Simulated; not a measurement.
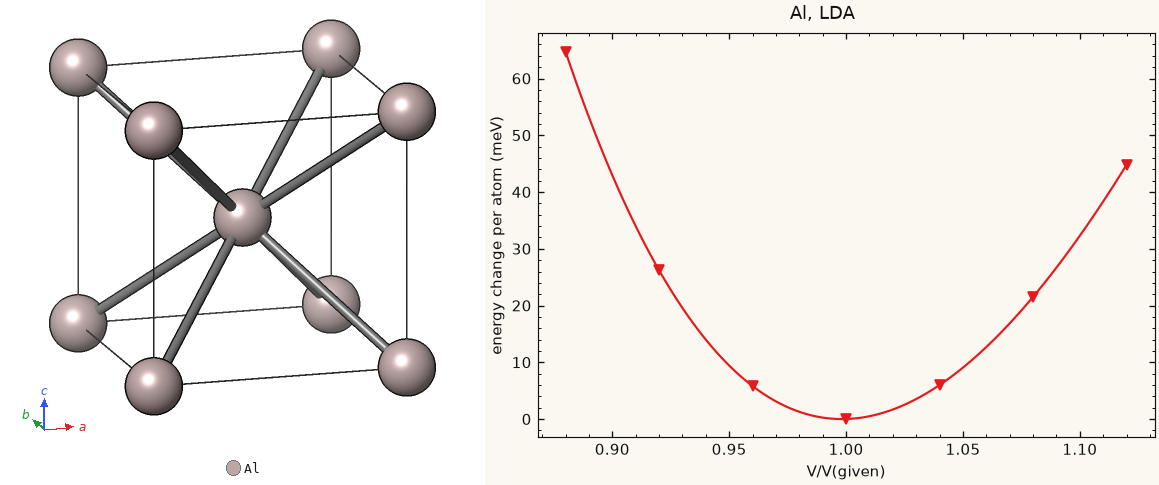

The picture above shows the energy change per atom against V/V(given) for Al, space group Im-3m (No. 229). The conventional cell is drawn beside the plot.

Starting cell:
```yaml
crystal:
  lattice:
    - [-1.59520, 1.59520, 1.59520]
    - [1.59520, -1.59520, 1.59520]
    - [1.59520, 1.59520, -1.59520]
  atoms:
    - { symbol: Al, position: [0.00000, 0.00000, 0.00000] }
```

How it was computed, with an electronic-structure code: plane-wave DFT, scalar-relativistic PAW made under PBE with cores redone for the functional, no dispersion; the given relaxed cell is scaled uniformly, energy at zero smearing counts from the unscaled cell, pressure at the given Fermi-Dirac smearing is positive in compression. Level: LDA, no spin polarisation.

wave cutoff 420 eV; smearing width 0.1 eV; k mesh 16×16×16.

V(given) is 16.24 Å³/atom.

This calculation gives: equilibrium volume 16.21 Å³/atom and bulk modulus 73.0 GPa.

Now the level changes from LDA to BLYP, each curve being scaled from that level's own relaxed cell. The second calculation uses k mesh 15×15×15. How do these quantities change?

The equilibrium volume rises from 16.21 to 18.16 Å³/atom (+12 %) and the bulk modulus falls from 73.0 to 47.1 GPa (−35 %). As usual, the local density approximation binds more tightly than this gradient-corrected functional.

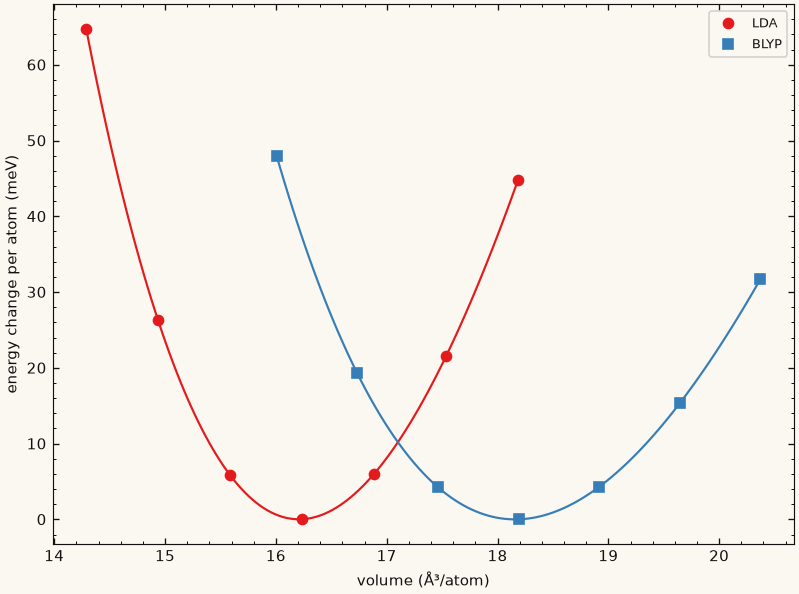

The two results together.

V0 and the bulk modulus come from third-order Birch–Murnaghan fits.

Run times: 14 timed runs behind this needed 0.45 to 1.4 s of wall time each (median 0.66 s), on 2 threads of Arm Neoverse V1 or Arm Neoverse V2. Launch command of the longest: `dft run input.yaml --threads 2 --pin off --max-ram 5120MiB --backend cpu --events-out ev --progress --plain --runs-dir out`. The hosts were shared with other jobs. The program was a development build.
